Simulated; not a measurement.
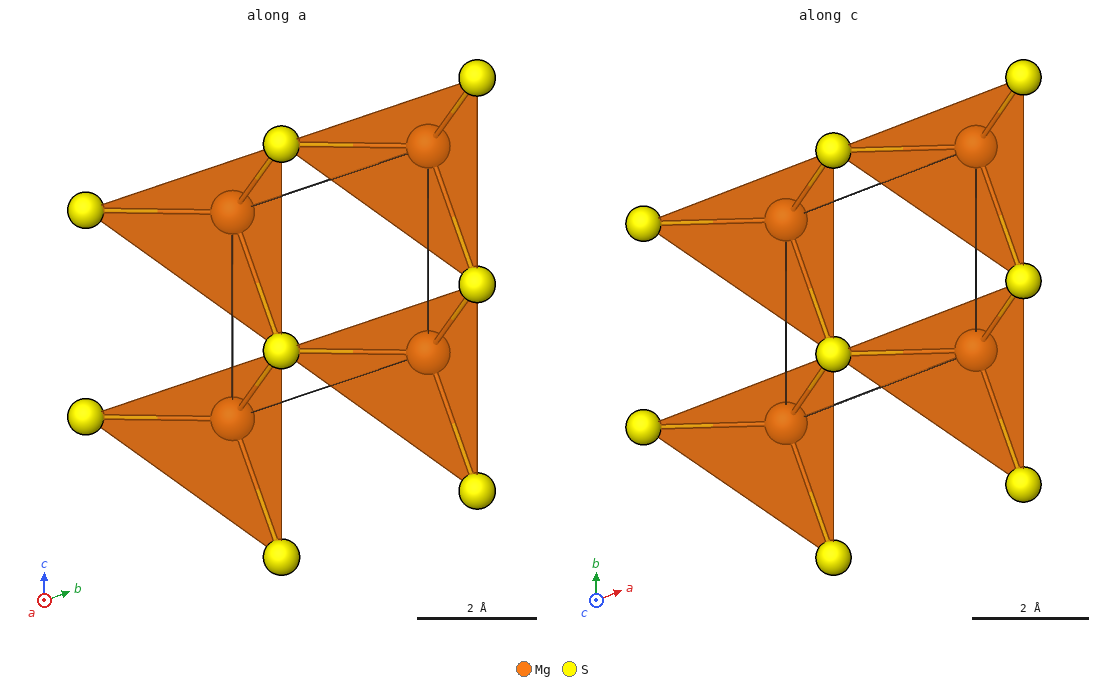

An orthographic polyhedral view of the structure, along the a axis and along the c axis. One simulation cell is outlined, and atoms on its boundary appear in each equivalent place. Some neighbours outside the box are added.

Full input:
```yaml
crystal:
  lattice:
    - [0.0, 2.8308768412, 2.9158031465]
    - [2.8308768412, 0.0, 2.9158031465]
    - [2.8308768412, 2.8308768412, 0.0]
  atoms:
    - { symbol: Mg, position: [0.0, 0.0, 0.0] }
    - { symbol: S, position: [0.25, 0.25, 0.25] }
kpoints:
  mp_grid: { grid: [4, 4, 4] }
hamiltonian:
  xc: pbe
scf:
  occupations: { method: fixed }
gw:
  n_empty_bands: 194
  ecut_chi: 150
  qp_bands: [v2, c2]
  qp_kpoints: band_edges
  screening: { model: contour_deformation }
```

Setup: unnamed code, G0W0 on PBE, plane waves, PAW; a 420 eV plane-wave basis, a 4×4×4 k-point grid, no spin polarisation.

**Does it come out as a metal, or with a gap?**

An insulator with a GW gap of 4.84 eV on the k-mesh; by the Kohn–Sham levels that the GW step starts from, with a gap of 3.28 eV, direct.

The model was built from a structure type filled with these elements by a generator (whether the compound takes this form wasn't checked). Earlier steps of the study, as a rule a relaxation of our own, may have changed the cell and positions, so they can lie some per cent off the listed ones. It was run through an electronic-structure code as a DFT input.

The run behind this (2 atoms in its input) took 5.6 s of wall time on one NVIDIA H100 GPU, with 2 threads of AMD EPYC 7R13 (Zen 3). The host was shared, so the time is rough. The program was a development build.
